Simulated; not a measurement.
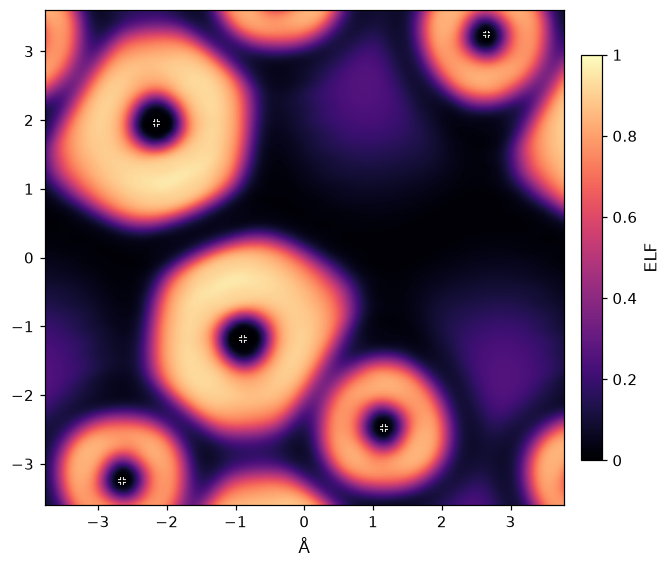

The electron localisation function on a plane through atoms (crosses mark nuclei in the plane).

Computed with an electronic-structure code, DFT, r2SCAN+rVV10, plane waves, PAW.

Candidates:
A. ZnCu2SiTe4, a = 5.95 Å, b = 5.95 Å, c = 11.81 Å, α = 90.00°, β = 90.00°, γ = 90.00°. Space group I-4; started from the kesterite prototype, which need not be the ambient phase; computed without spin polarisation.
B. GaCuSe2, a = 3.99 Å, b = 3.99 Å, c = 39.00 Å, α = 90.00°, β = 90.00°, γ = 120.00°. Space group R3m; started from the I-III-VI2 ordering on zincblende lattice prototype, which need not be the ambient phase; computed without spin polarisation.
C. ZrS3, a = 6.85 Å, b = 7.46 Å, c = 6.68 Å, α = 90.00°, β = 103.41°, γ = 90.00°. Space group C2/m; a cell that goes back to a database of computed crystals (as listed there, or changed since), not necessarily the ambient phase; started from the SrP3-12 prototype, which need not be the ambient phase.

**Which candidate gave the map?**

Candidate C: ZrS3 on the (010) plane of the conventional cell, which holds Zr and S. Zr–S (2.42 Å): the ELF peaks at about 0.90 in the valence shell of S, 0.8 Å from its nucleus, and is about 0.50 at the midpoint.

Wall times with 8 atoms in the input: r2SCAN+rVV10 single point, 18 s; r2SCAN+rVV10 relaxation (2 runs), 2.3 to 4.6 min each. They ran on 4 threads of Arm Neoverse V1 or Arm Neoverse V2. The times give a sense of scale, and aren't a controlled comparison. The hosts were shared with other jobs. The program was a development build.
